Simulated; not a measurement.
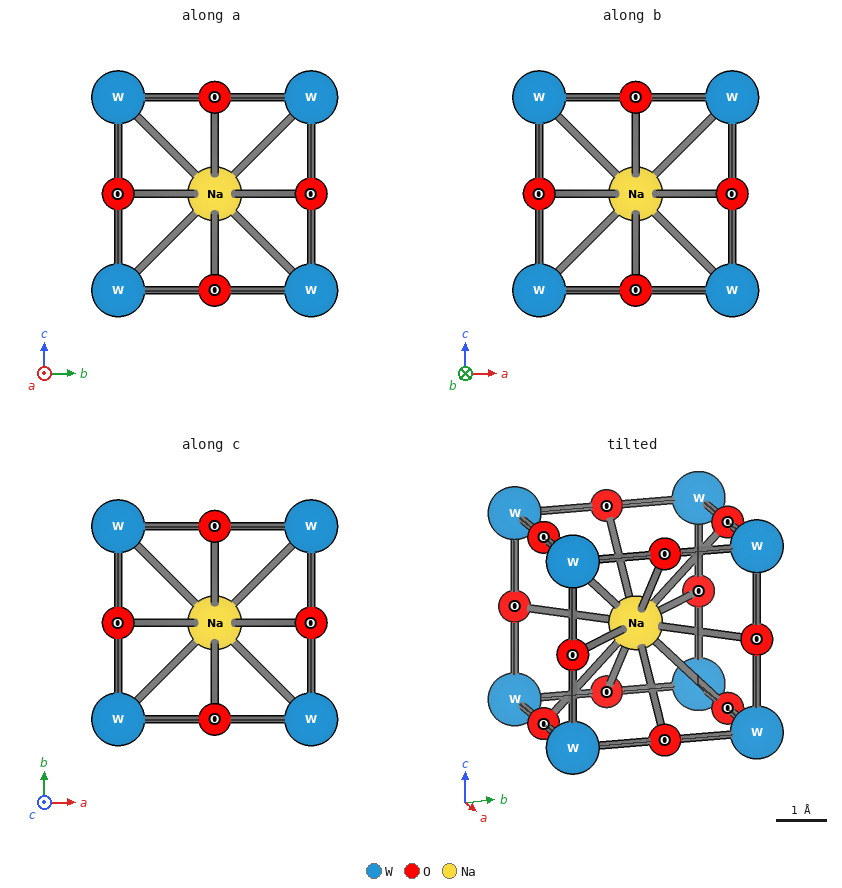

We look at a ball-and-stick model of the crystal along the a axis, along the b axis, along the c axis and slightly off an axis. Lines trace the edges of the conventional unit cell.

Lattice parameters: a = 3.881 Å, b = 3.881 Å, c = 3.881 Å, α = 90.00°, β = 90.00°, γ = 90.00°.

Express the structure as a table of Wyckoff sites.

Answer. Space group Pm-3m (No. 221).
| atom | site | x | y | z |
| --- | --- | --- | --- | --- |
| W | 1a | 0.0000 | 0.0000 | 0.0000 |
| O | 3d | 0.5000 | 0.0000 | 0.0000 |
| Na | 1b | 0.5000 | 0.5000 | 0.5000 |

What is drawn is a generated cell, made by putting these elements into a known structure type (the compound may or may not exist in this form); it hasn't been relaxed. The program was used for an electronic-structure calculation on it.

At this level of theory the cell isn't at rest (compressed, at 6 GPa), so its distances can differ from those at equilibrium, the more so the softer the solid.

Run time: the run behind this (10 atoms in its input) needed 3 min of wall time on 2 threads (processor not recorded). The program was a development build.
